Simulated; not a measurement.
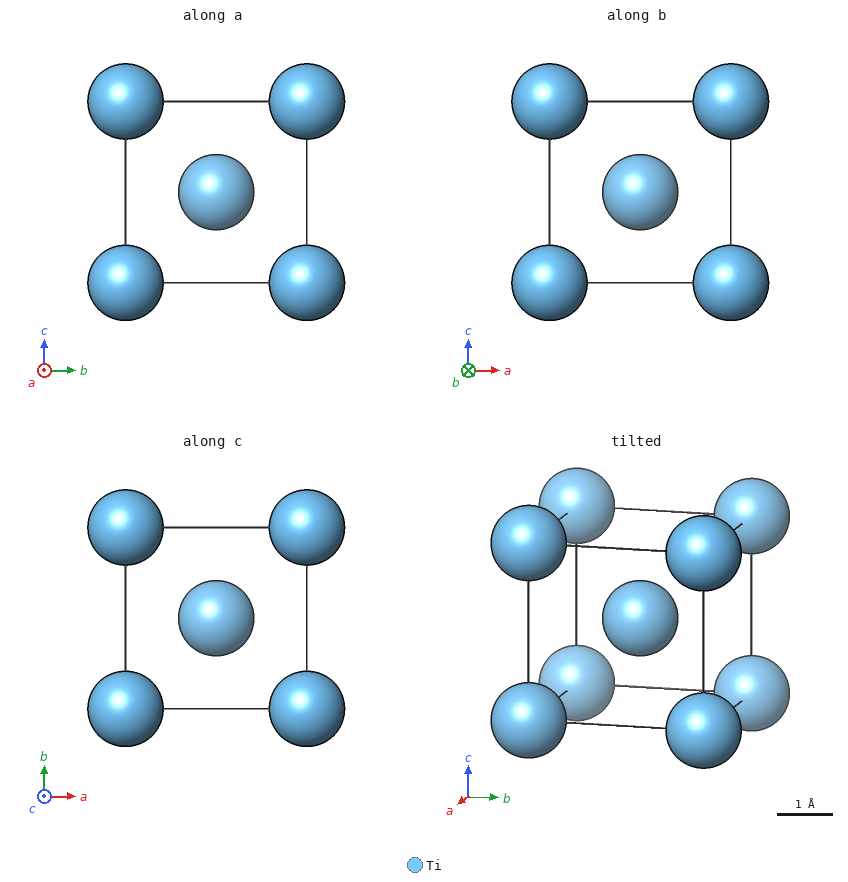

View along the a axis, along the b axis, along the c axis and slightly off an axis, drawn as a spheres-only model. The edges of the conventional unit cell are marked.

Lattice parameters: a = 3.337 Å, b = 3.337 Å, c = 3.337 Å, α = 90.00°, β = 90.00°, γ = 90.00°.

**Write down what is shown as a table of Wyckoff sites.**

Space group Im-3m (No. 229).
```
atom  site       x       y       z
  Ti    2a  0.0000  0.0000  0.0000
```

Starting structure: a structure type filled with this element by a generator (whether the element takes this form wasn't checked). Earlier steps of the study may have refined or changed the cell and positions. An electronic-structure calculation with the program was run on it.

The RPBE equation of state behind this needed 1.2 s (wall time) on 2 threads (processor not recorded). The program was a development build.
